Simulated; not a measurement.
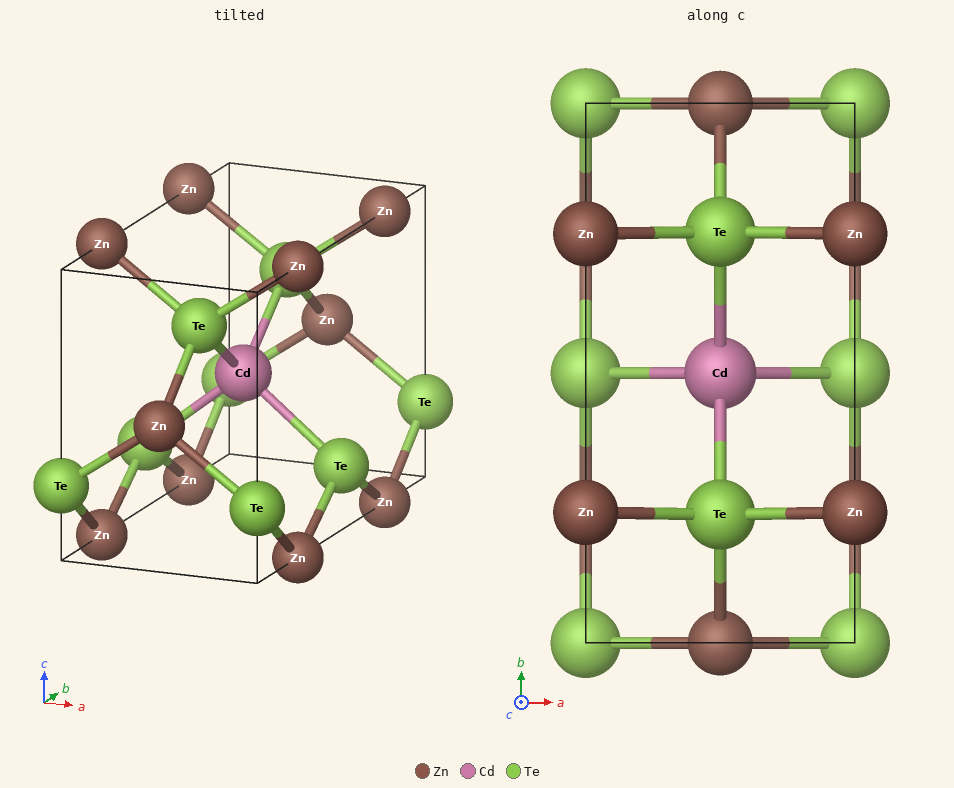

We look at a ball-and-stick model of the crystal slightly off an axis and along the c axis. The frame is the conventional unit cell; atoms at its boundary are shown with their periodic copies.

Zn$_{3}$CdTe$_{4}$, space group Pmm2 (No. 25), a = 4.438 Å, b = 8.899 Å, c = 6.294 Å, α = 90.00°, β = 90.00°, γ = 90.00°. It derives from a structure type filled with these elements by a generator (whether the compound takes this form wasn't checked). Earlier steps of the study, as a rule a relaxation of our own, may have changed the cell and positions, so they can lie some per cent off the listed ones. It was run through an electronic-structure code as a DFT input.

This one geometry was computed with an electronic-structure code (DFT, plane waves, PAW) at three levels of theory: PBE, r2SCAN and PBE with spin-orbit coupling.

### How does the band gap change with the level of theory?

PBE with spin-orbit coupling: a gap of 0.61 eV, direct; PBE: a gap of 0.87 eV, direct; r2SCAN: a gap of 1.40 eV, direct.

### Collect the results in a table.

| level | cutoff (eV) | k-mesh of the run's cell | gap (eV) | pressure (GPa) |
| --- | --- | --- | --- | --- |
| PBE | 420 | 6×4×4 | 0.87 | 0.0 |
| r2SCAN | 500 | 6×4×4 | 1.40 | -1.4 |
| PBE with spin-orbit coupling | 420 | 6×4×4 | 0.61 | 0.1 |

Gaps are taken on the k-mesh or band path of each run.

Wall time of the runs with 8 atoms in the input: PBE single point, 61 s; r2SCAN single point, 96 s; PBE single point with spin-orbit coupling, 3.6 min. They ran on 4 threads of Intel Xeon 6975P-C (Granite Rapids). The times give a sense of scale, and aren't a controlled comparison. The hosts were shared, so the times are rough. The program was a development build.
